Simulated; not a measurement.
## Electronic structure of Ni in real space

```
Ni
1.0
     2.30526    0.00000    0.00000
     0.00000    2.30526    0.00000
     0.00000    0.00000    2.30526
Ni
1
Direct
  0.00000 0.00000 0.00000
```

Space group Pm-3m; set up as Ni, simple cubic; a generated structure, not necessarily the stable one; spin-polarised.

Level of theory: DFT, r2SCAN, plane waves (500 eV) with PAW, scalar-relativistic.

Core electrons are frozen (PAW), and the valence fields are smoothed inside the atomic spheres.

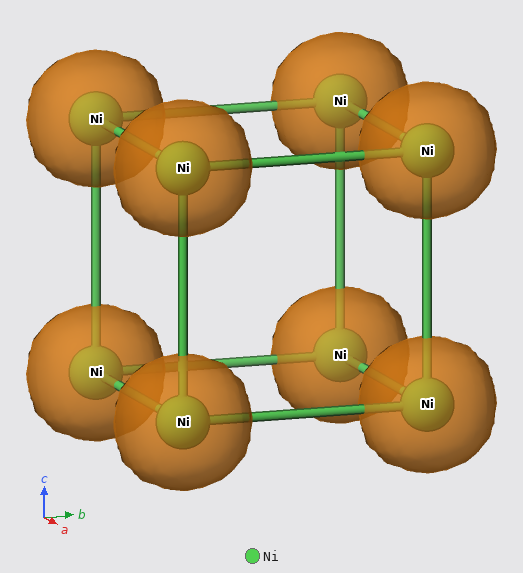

Figure 1. Isosurfaces of the magnetisation density (up minus down) at +0.2 (orange) and −0.2 e/Å³ (purple), seen slightly off an axis. Sticks mark near contacts.

Where is the spin, and how is it ordered?

Answer. The largest spin moments sit on Ni: +0.9 μB in one cell of 1 atoms: parallel main moments, as the calculation's own cell holds one site of this kind. The cell of the calculation (1 atoms) carries 0.8 μB of net spin moment. Only one sign reaches the isovalue.

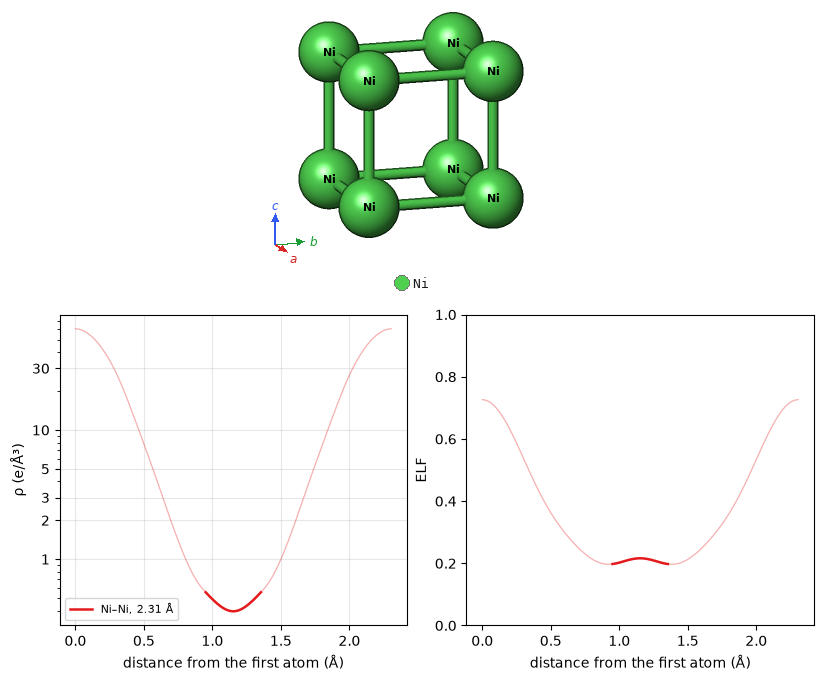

Figure 2. Valence electron density and ELF along straight lines between neighbouring atoms. Thin, pale parts lie inside the atomic spheres. The structure is drawn too.

What can be read from the curves?

Answer. Ni–Ni (2.31 Å): the density is about 0.39 e/Å³ at the midpoint; the ELF is about 0.20 at the midpoint; no shared electron pair shows on this line.

Metal or insulator at this level of theory?

Answer. It is gapless in this calculation (a metal or semimetal).

The run behind this took 59 s of wall time on one thread of Intel Xeon Platinum 8259CL (Skylake/Cascade Lake). Command: `dft run input.yaml --threads 1 --pin off --max-ram 3584MiB --backend cpu --events-out ev --progress --plain --runs-dir out`. The host was shared, and the program was a development build.
